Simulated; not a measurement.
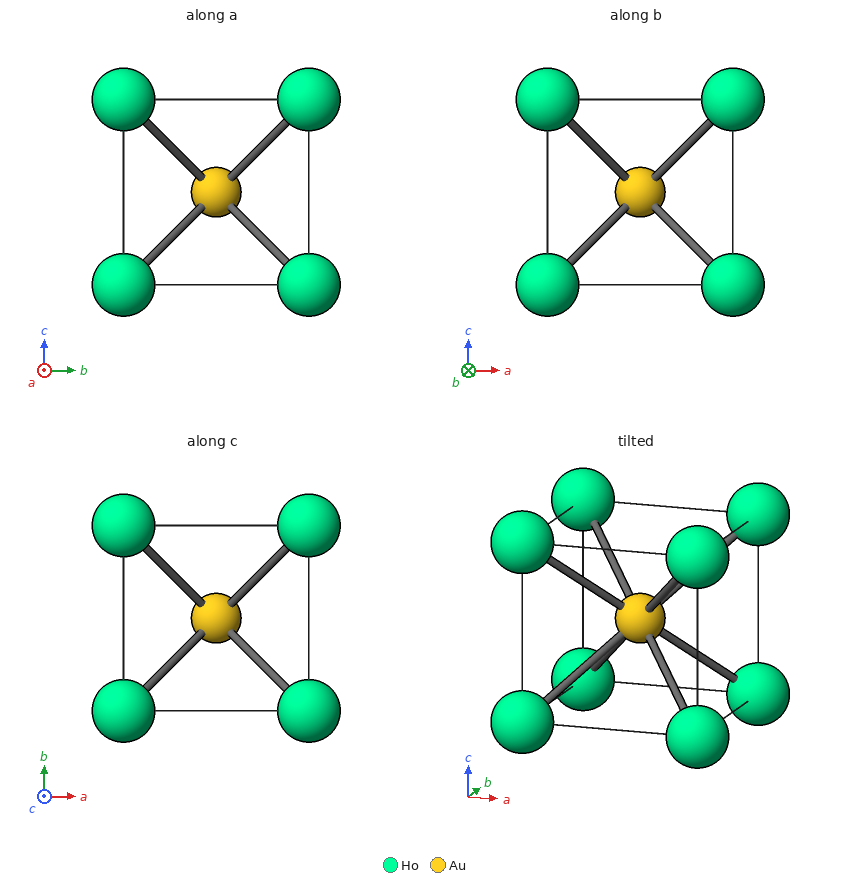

Shown here is a ball-and-stick view of the crystal, taken along the a axis, along the b axis, along the c axis and slightly off an axis. One conventional unit cell is framed, with atoms on its boundary repeated.

Lattice parameters: a = 3.5410 Å, b = 3.5410 Å, c = 3.5410 Å, α = 90.000°, β = 90.000°, γ = 90.000°.

Question: Reconstruct the structure as a CIF with its space group and independent sites.

Answer:
```cif
data_structure
_symmetry_space_group_name_H-M 'P m -3 m'
_symmetry_Int_Tables_number 221
_cell_length_a 3.5410
_cell_length_b 3.5410
_cell_length_c 3.5410
_cell_angle_alpha 90.000
_cell_angle_beta 90.000
_cell_angle_gamma 90.000
_cell_volume 44.40
loop_
_atom_site_label
_atom_site_type_symbol
_atom_site_symmetry_multiplicity
_atom_site_Wyckoff_symbol
_atom_site_fract_x
_atom_site_fract_y
_atom_site_fract_z
_atom_site_occupancy
Ho1 Ho 1 a 0.0000 0.0000 0.0000 1
Au1 Au 1 b 0.5000 0.5000 0.5000 1
```

Its origin is a structure type known for this compound. Earlier steps of the study, as a rule a relaxation of our own, may have changed the cell and positions, so they can lie some per cent off the listed ones. The program was used for an electronic-structure calculation on it.

Cost: the PBEsol+U single point behind this (2 atoms in its input) took 15 s on 4 threads of Arm Neoverse V1, with a peak memory of 0.48 GiB. Launch command: `dft run input.yaml --threads 4 --pin off --max-ram 9216MiB --backend cpu --events-out ev --progress --plain --runs-dir out`. The host was shared with other jobs. The program was a development build.
